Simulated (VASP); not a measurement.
# SnO2: band-structure calculation

The run: band-structure calculation of SnO2 (Fm-3m, 3 atoms in the cell). Method and program: DFT, r2SCAN, plane waves, PAW (VASP 6.6.1).

The structure was built on a prototype by a generator. The geometry comes from this level: r2SCAN (a point of a series of strains). It belongs to a series of runs on one base structure; here: hydrostatic strain +1.0%.

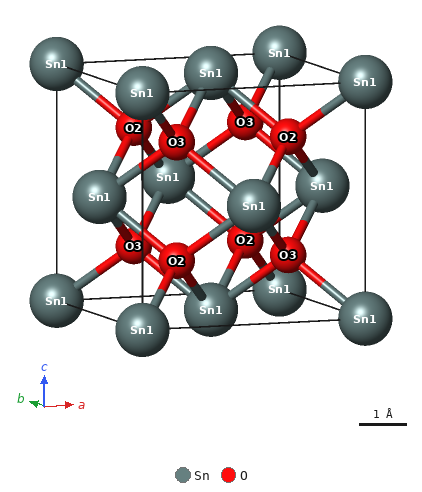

*The structure as given in the input (ball-and-stick view of the cell 4 times as large as that of the calculation, set on its symmetry axes, seen slightly off an axis; atoms are numbered from 1 in the order of the input).*

Near neighbours in the crystal (not all of them lie inside the picture): Sn has 8 O at 2.22 Å; O has 4 Sn at 2.22 Å.

## INCAR
```
ENCUT = 520.000000
SIGMA = 0.020000
EDIFF = 1.00e-07
ALGO = Normal
METAGGA = R2SCAN
PREC = Accurate
IBRION = -1
ISIF = 2
ISMEAR = -1
NBANDS = 20
NELM = 120
NSW = 0
LASPH = .TRUE.
LCHARG = .FALSE.
LWAVE = .FALSE.
LREAL = .FALSE.
```

## KPOINTS
```
KPOINTS created by Atomic Simulation Environment
0
Gamma
8 8 8
0 0 0
```

## KPOINTS_OPT
```
special points
6
Reciprocal
0.0000000000 0.0000000000 0.0000000000 1
0.5000000000 0.0000000000 0.5000000000 1
0.6250000000 0.2500000000 0.6250000000 1
0.3750000000 0.3750000000 0.7500000000 1
0.5000000000 0.5000000000 0.5000000000 1
0.5000000000 0.2500000000 0.7500000000 1
```

## POSCAR
```
Sn O
 1.0000000000000000
     0.0000000000000000    2.5595616801999999    2.5595616801999999
     2.5595616801999999    0.0000000000000000    2.5595616801999999
     2.5595616801999999    2.5595616801999999    0.0000000000000000
 Sn  O
   1   2
Cartesian
  0.0000000000000000  0.0000000000000000  0.0000000000000000
  1.2797808400999999  1.2797808400999999  1.2797808400999999
  3.8393425202999998  3.8393425202999998  3.8393425202999998
```

Run on 1 CPU thread, shared host.

Launch command:
```bash
mpirun -np 1 vasp_std
```

## OSZICAR
```
N       E                     dE             d eps       ncg     rms          rms(c)
DAV:   1     0.220034211986E+03    0.22003E+03   -0.13749E+04  1284   0.206E+03
DAV:   2    -0.240056370578E+02   -0.24404E+03   -0.23060E+03  1236   0.516E+02
DAV:   3    -0.502736910113E+02   -0.26268E+02   -0.25977E+02  1336   0.140E+02
DAV:   4    -0.509736288600E+02   -0.69994E+00   -0.69944E+00  1288   0.239E+01
DAV:   5    -0.509899864430E+02   -0.16358E-01   -0.16356E-01  1448   0.377E+00    0.104E+01
DAV:   6    -0.412994870655E+02    0.96905E+01   -0.66788E+00  1656   0.586E+01    0.419E+00
DAV:   7    -0.414432252867E+02   -0.14374E+00   -0.11407E+00  1292   0.891E+00    0.235E+00
DAV:   8    -0.414813914276E+02   -0.38166E-01   -0.15397E-01  1680   0.577E+00    0.667E-01
DAV:   9    -0.414701869139E+02    0.11205E-01   -0.57441E-02  1768   0.380E+00    0.145E-01
DAV:  10    -0.414704687605E+02   -0.28185E-03   -0.41147E-03  1244   0.530E-01    0.838E-02
DAV:  11    -0.414705823188E+02   -0.11356E-03   -0.98006E-04  1304   0.295E-01    0.553E-02
DAV:  12    -0.414705438854E+02    0.38433E-04   -0.81050E-05  1488   0.829E-02    0.244E-02
DAV:  13    -0.414705359129E+02    0.79725E-05   -0.54559E-05  1368   0.588E-02    0.171E-03
DAV:  14    -0.414705355341E+02    0.37883E-06   -0.12607E-06  1328   0.957E-03    0.262E-03
DAV:  15    -0.414705354068E+02    0.12725E-06   -0.87588E-08   756   0.384E-03    0.130E-03
DAV:  16    -0.414705353871E+02    0.19717E-07   -0.13005E-07   896   0.372E-03
   1 F= -.41470535E+02 E0= -.41470535E+02  d E =-.936434E-08
       N       E                     dE             ncg
DAV:   1     0.146852688941E+04   -0.44921E+04      272
DAV:   2     0.888602473984E+02   -0.13797E+04      268
DAV:   3    -0.564141109443E+02   -0.14527E+03      272
DAV:   4    -0.605041429450E+02   -0.40900E+01      264
DAV:   5    -0.606104558491E+02   -0.10631E+00      280
DAV:   6    -0.606156760350E+02   -0.52202E-02      312
DAV:   7    -0.606157791723E+02   -0.10314E-03      312
DAV:   8    -0.606157829244E+02   -0.37521E-05      312
DAV:   9    -0.606157829388E+02   -0.14447E-07      176
```

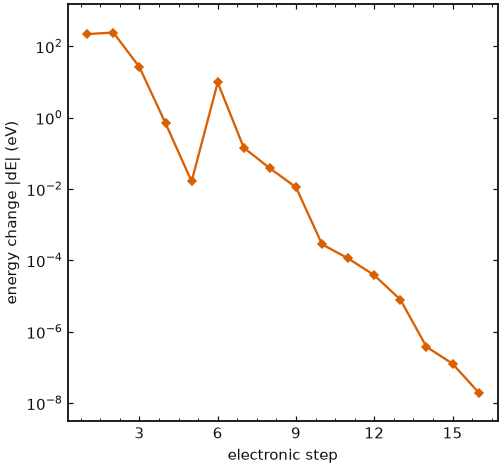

*Convergence of the self-consistent field: energy change |dE| against the electronic step.*

It takes 16 electronic steps. The density is held fixed in the first few steps, and dE rises again when its update begins.

## Parts of OUTCAR
```
k-points           NKPTS =     29   k-points in BZ     NKDIM =     29   number of bands    NBANDS=     20

   NELECT =      26.0000    total number of electrons

   dimension x,y,z NGX =    28 NGY =   28 NGZ =   28
   dimension x,y,z NGXF=    56 NGYF=   56 NGZF=   56

  energy-cutoff  :      520.00
  volume of cell :       33.54
      direct lattice vectors                 reciprocal lattice vectors
     0.000000000  2.559561680  2.559561680    -0.195345947  0.195345947  0.195345947
     2.559561680  0.000000000  2.559561680     0.195345947 -0.195345947  0.195345947
     2.559561680  2.559561680  0.000000000     0.195345947  0.195345947 -0.195345947

 k-points in reciprocal lattice and weights: KPOINTS created by Atomic Simulation Env
   0.00000000  0.00000000  0.00000000       0.002
   0.12500000  0.00000000  0.00000000       0.016
   0.25000000  0.00000000  0.00000000       0.016
   0.37500000  0.00000000  0.00000000       0.016
   0.50000000  0.00000000  0.00000000       0.008
   0.12500000  0.12500000  0.00000000       0.012
   0.25000000  0.12500000  0.00000000       0.047
   0.37500000  0.12500000  0.00000000       0.047
   0.50000000  0.12500000  0.00000000       0.047
  -0.37500000  0.12500000  0.00000000       0.047
  -0.25000000  0.12500000  0.00000000       0.047
  -0.12500000  0.12500000  0.00000000       0.023
   0.25000000  0.25000000  0.00000000       0.012
   0.37500000  0.25000000  0.00000000       0.047
   0.50000000  0.25000000  0.00000000       0.047
  -0.37500000  0.25000000  0.00000000       0.047
  -0.25000000  0.25000000  0.00000000       0.023
   0.37500000  0.37500000  0.00000000       0.012
   0.50000000  0.37500000  0.00000000       0.047
  -0.37500000  0.37500000  0.00000000       0.023
   0.50000000  0.50000000  0.00000000       0.006
   0.37500000  0.25000000  0.12500000       0.047
   0.50000000  0.25000000  0.12500000       0.094
  -0.37500000  0.25000000  0.12500000       0.047
   0.50000000  0.37500000  0.12500000       0.047
  -0.37500000  0.37500000  0.12500000       0.094
  -0.25000000  0.37500000  0.12500000       0.047
  -0.37500000  0.50000000  0.12500000       0.023
  -0.25000000  0.50000000  0.25000000       0.012

 E-fermi :   7.5532

 k-point     1 :       0.0000    0.0000    0.0000
  band No.  band energies     occupation
      1     -13.9017      2.00000
      2     -13.9016      2.00000
      3     -13.9016      2.00000
      4     -13.7393      2.00000
      5     -13.7393      2.00000
      6     -13.1445      2.00000
      7      -9.4878      2.00000
      8       4.3286      2.00000
      9       4.3286      2.00000
     10       4.3286      2.00000
     11       5.8907      2.00000
     12       5.8907      2.00000
     13       5.8907      2.00000
     14       7.8012      0.00001
     15      15.0373      0.00000
     16      15.0373      0.00000
     17      15.0374      0.00000
     18      20.9442      0.00000
     19      23.3462      0.00000
     20      23.3462      0.00000

 k-point     2 :       0.1250    0.0000    0.0000
  band No.  band energies     occupation
      1     -13.9755      2.00000
      2     -13.8905      2.00000
      3     -13.8904      2.00000
      4     -13.7397      2.00000
      5     -13.7397      2.00000
      6     -12.9858      2.00000
      7      -9.4710      2.00000
      8       3.8094      2.00000
      9       4.2584      2.00000
     10       4.2584      2.00000
     11       5.0198      2.00000
     12       5.7810      2.00000
     13       5.7810      2.00000
     14       9.0940      0.00000
     15      14.8373      0.00000
     16      15.4260      0.00000
     17      15.4261      0.00000
     18      22.0620      0.00000
     19      23.3858      0.00000
     20      23.3858      0.00000

 k-point     3 :       0.2500    0.0000    0.0000
  band No.  band energies     occupation
      1     -14.1708      2.00000
      2     -13.8682      2.00000
      3     -13.8682      2.00000
      4     -13.7355      2.00000
      5     -13.7354      2.00000
      6     -12.4868      2.00000
      7      -9.5469      2.00000
      8       2.6326      2.00000
      9       4.1045      2.00000
     10       4.1045      2.00000
     11       4.2193      2.00000
     12       5.5164      2.00000
     13       5.5164      2.00000
     14      10.8480      0.00000
     15      14.8674      0.00000
     16      16.4574      0.00000
     17      16.4575      0.00000
     18      23.4663      0.00000
     19      23.4663      0.00000
     20      23.8625      0.00000

 k-point     4 :       0.3750    0.0000    0.0000
  band No.  band energies     occupation
      1     -14.3613      2.00000
      2     -13.8551      2.00000
      3     -13.8551      2.00000
      4     -13.7217      2.00000
      5     -13.7217      2.00000
      6     -11.7358      2.00000
      7      -9.9159      2.00000
      8       1.7658      2.00000
      9       3.6470      2.00000
     10       3.9717      2.00000
     11       3.9718      2.00000
     12       5.2508      2.00000
     13       5.2508      2.00000
     14      12.0680      0.00000
     15      15.3986      0.00000
     16      17.7149      0.00000
     17      17.7150      0.00000
     18      23.4286      0.00000
     19      23.4286      0.00000
     20      23.8054      0.00000

 k-point     5 :       0.5000    0.0000    0.0000
  band No.  band energies     occupation
      1     -14.4369      2.00000
      2     -13.8525      2.00000
      3     -13.8525      2.00000
      4     -13.7130      2.00000
      5     -13.7130      2.00000
      6     -11.1504      2.00000
      7     -10.3591      2.00000
      8       1.4807      2.00000
      9       3.4214      2.00000
     10       3.9229      2.00000
     11       3.9229      2.00000
     12       5.1399      2.00000
     13       5.1399      2.00000
     14      12.4975      0.00000
     15      15.7416      0.00000
     16      18.3652      0.00000
     17      18.3652      0.00000
     18      23.3033      0.00000
     19      23.3033      0.00000
     20      23.4171      0.00000

 [... the levels of 23 k-points are left out ...]

 k-point    29 :      -0.2500    0.5000    0.2500
  band No.  band energies     occupation
      1     -14.2269      2.00000
      2     -14.2268      2.00000
      3     -13.7781      2.00000
      4     -13.7486      2.00000
      5     -13.7241      2.00000
      6     -10.3844      2.00000
      7     -10.3844      2.00000
      8      -0.6996      2.00000
      9       1.2878      2.00000
     10       4.1474      2.00000
     11       4.1474      2.00000
     12       6.9611      2.00000
     13       7.2642      2.00000
     14      12.1382      0.00000
     15      16.8445      0.00000
     16      17.6415      0.00000
     17      17.6415      0.00000
     18      20.1464      0.00000
     19      24.8248      0.00000
     20      26.9101      0.00000

  Total       -1.1076137     -1.1076137     -1.1076137     -0.0000000     -0.0000000     -0.0000000
  in kB      -52.9141838    -52.9141838    -52.9141838     -0.0000000     -0.0000000     -0.0000000
  external PRESSURE =     -52.9141838 kB  Pullay stress =       0.0000000 kB

 POSITION                                       TOTAL-FORCE (eV/Angst)
 -----------------------------------------------------------------------------------
      0.00000      0.00000      0.00000         0.000000      0.000000      0.000000
      1.27978      1.27978      1.27978         0.000000      0.000000      0.000000
      3.83934      3.83934      3.83934        -0.000000     -0.000000     -0.000000
 -----------------------------------------------------------------------------------
    total drift:                               -0.000000     -0.000000      0.000000

  FREE ENERGIE OF THE ION-ELECTRON SYSTEM (eV)
  ---------------------------------------------------
  free  energy   TOTEN  =       -41.4705353871 eV

  energy  without entropy=      -41.4705353778  energy(sigma->0) =      -41.47053538
```

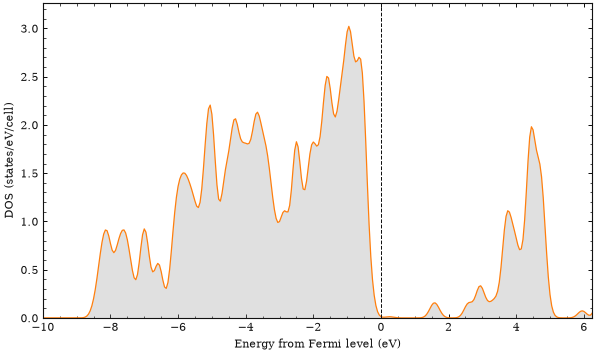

*Density of states (the curve is built from the levels of the k mesh with Gaussians 0.3 eV wide, which also blur the band edges), with energies from the Fermi level.*

Small ripples come from the finite k-point mesh.

## Key numbers

```tsv
quantity	value
outcome	converged
space group (tolerance 0.01 Å)	Fm-3m (225)
electrons treated	26
free energy	−41.4705 eV
Fermi energy	7.553 eV
band gap	0.54 eV
pressure	−5.29 GPa
largest force (length of the vector)	under 0.001 eV/Å
wall time	51 s
peak memory	0.18 GiB
```

## Remarks

The cell is under a tension of 5.3 GPa at this level, so it is not at its volume of zero pressure.

Hardware used: one MPI rank of Intel Xeon 6975P-C. The machine was shared with other jobs.
